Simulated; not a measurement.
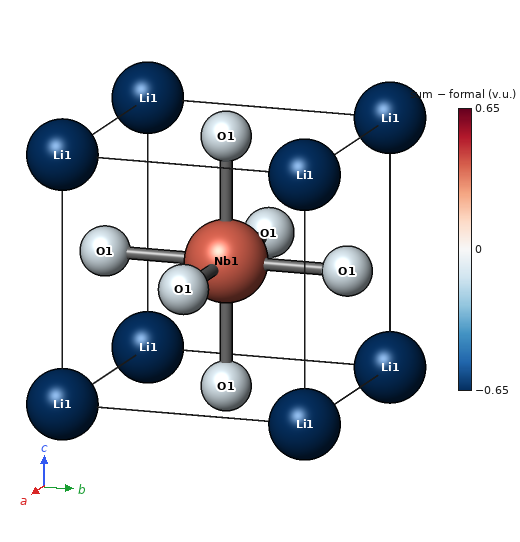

Atoms of LiNbO$_{3}$ (Pm-3m) coloured by their computed bond-valence sum less the size of their formal valence (view slightly off an axis).

Bond valence s = exp((R0 − d)/b), R0 fitted to published crystal structures with b = 0.37 Å, summed over all anions within 5 Å; R0 in Å: Li+–O 1.449; Nb5+–O 1.908.

Source of the atomic positions: the geometry relaxed with DFT, LDA, plane waves, PAW; the starting structure was generated, so it need not be a known form of this composition.

```
Li Nb O
1.0
     3.90031    0.00000    0.00000
     0.00000    3.90031    0.00000
     0.00000    0.00000    3.90031
Li Nb O
1 1 3
Direct
  0.00000 0.00000 0.00000
  0.50000 0.50000 0.50000
  0.50000 0.50000 0.00000
  0.50000 0.00000 0.50000
  0.00000 0.50000 0.50000
```

Site labels: Li1 at 0.000, 0.000, 0.000; Nb1 at 0.500, 0.500, 0.500; O1 at 0.500, 0.500, 0.000.

**Which site departs most from its formal valence?**

Li1, whose sum is 0.35 against 1: by this sum it is underbonded.

**Give the sums of all sites.**

| site | x, y, z | formal valence | bond-valence sum | difference |
| --- | --- | --- | --- | --- |
| Li1 | 0.000, 0.000, 0.000 | +1 | 0.35 | -0.65 |
| Nb1 | 0.500, 0.500, 0.500 | +5 | 5.39 | 0.39 |
| O1 | 0.500, 0.500, 0.000 | −2 | 1.91 | -0.09 |

**Is the structure strained by this measure?**

The global instability index (root mean square of the differences over all atoms) is 0.34 v.u.: above 0.2, which by the usual rule of thumb marks a strained structure, or a parameter that doesn't suit the bond. Cells relaxed with LDA tend to have short bonds, which raises the sums.

The LDA relaxation behind this (5 atoms in its input) took 4.1 s on 2 threads of AMD EPYC 7R13 (Zen 3), with a peak memory of 0.48 GiB. Command: `dft run input.yaml --threads 2 --pin off --max-ram 29491MiB --backend cpu --events-out ev --progress --plain --runs-dir out`. The host was shared, and the program was a development build.
